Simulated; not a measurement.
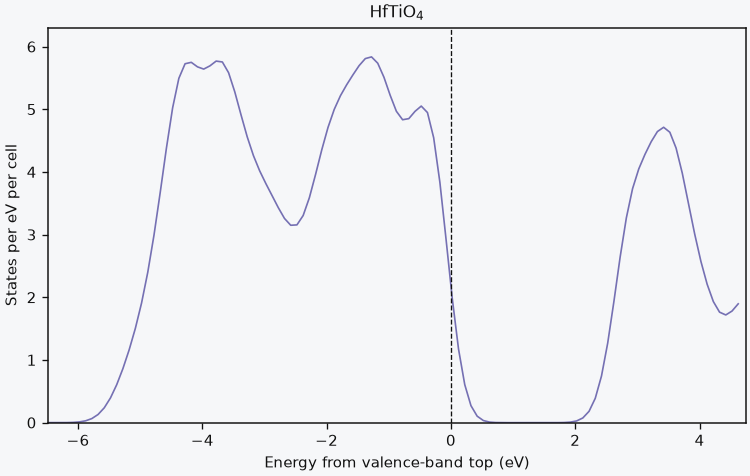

Density of states. Energies are counted from the top of the valence band. The DOS curve is built from the levels of the k mesh with Gaussians 0.55 eV wide, which also blur the band edges; ripples of that width can come from the mesh.

Structure: HfTiO4, space group P-4m2 (No. 115), 6 atoms in the cell, relaxed with r2SCAN; a = 3.479 Å, c = 5.190 Å (tetragonal axes).

PBE, built-in PAW set, no spin polarisation, no spin-orbit coupling, 8×8×6 k mesh, 420 eV cutoff.

### Is there a gap at the Fermi level, and how wide?

There is a gap; over the k points computed it is 2.43 eV.

Spin-orbit coupling is left out, which matters for Hf. LDA, GGA and most meta-GGA functionals understate gaps. The cell is at 6 GPa in this functional. The cell was built by a generator and needn't be a form met in nature.

Timing: the PBE band structure behind this (6 atoms in its input) needed 4.9 s on 4 threads of Arm Neoverse V2, with a peak memory of 0.43 GiB. The host was shared, and the program was a development build.
